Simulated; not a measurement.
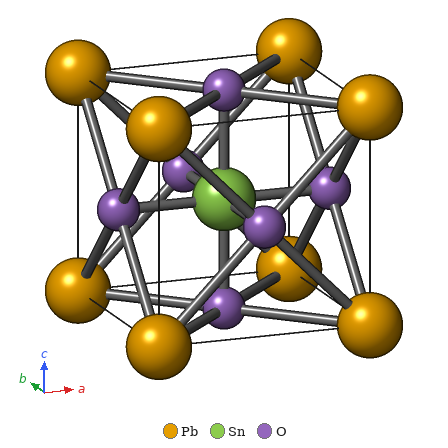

System: SnPbO₃, space group Pm-3m (No. 221) (cell built by us, not taken from a database). The picture shows the cell.

Input of the run:
```
crystal:
  lattice:
    - [4.0755598193, 0.0, 0.0]
    - [0.0, 4.0755598193, 0.0]
    - [0.0, 0.0, 4.0755598193]
  atoms:
    - { symbol: Pb, position: [0.0, 0.0, 0.0] }
    - { symbol: Sn, position: [0.5, 0.5, 0.5] }
    - { symbol: O, position: [0.5, 0.5, 0.0] }
    - { symbol: O, position: [0.5, 0.0, 0.5] }
    - { symbol: O, position: [0.0, 0.5, 0.5] }
kpoints:
  mp_grid: { grid: [6, 6, 6] }
hamiltonian:
  xc: r2scan
scf:
  occupations: { method: fixed }
dielectric: {}
```

Launched with:
```bash
dft run input.yaml --threads 2 --pin off --max-ram 29491MiB --backend cpu --events-out ev --progress --plain --runs-dir out
```

How it was computed, with an electronic-structure code: Born effective charges by linear response at the zone centre, in units of the proton charge, Cartesian axes of the given cell; DFT, r2SCAN, plane waves, PAW. Level: r2SCAN, no spin polarisation.

periodic directions 3; potentials PAW; wave cutoff 500 eV; k mesh 6×6×6.

Predict the mean Born effective charge of each atom. The cases: Pb; Sn; O 1; O 2; O 3.

The largest in size is that of Sn, 4.37 e, and the charges add up to 0.00 e. O 1, O 2 and O 3 are equally anisotropic; for O 1: its diagonal components run from −3.18 to −2.54 e.

| atom | mean Born effective charge (e) | Born charge xx (e) | Born charge zz (e) |
| --- | --- | --- | --- |
| Pb | 3.90 | 3.904 | 3.904 |
| Sn | 4.37 | 4.365 | 4.365 |
| O 1 | −2.76 | −2.545 | −3.180 |
| O 2 | −2.76 | −2.545 | −2.545 |
| O 3 | −2.76 | −3.180 | −2.545 |

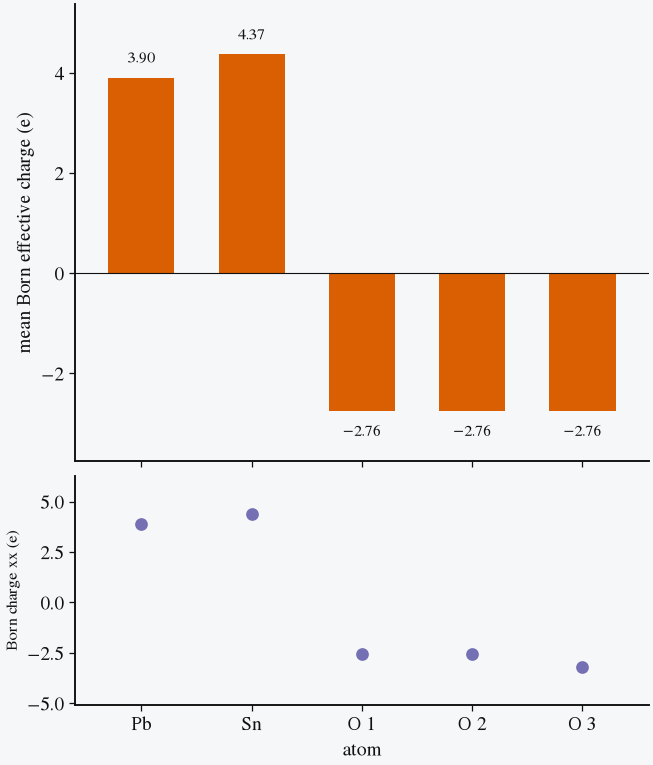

Run time: the run behind this (5 atoms in its input) took 72 s on 2 threads of AMD EPYC 7R13 (Zen 3), with a peak memory of 0.99 GiB. The host was shared, and the program was a development build.
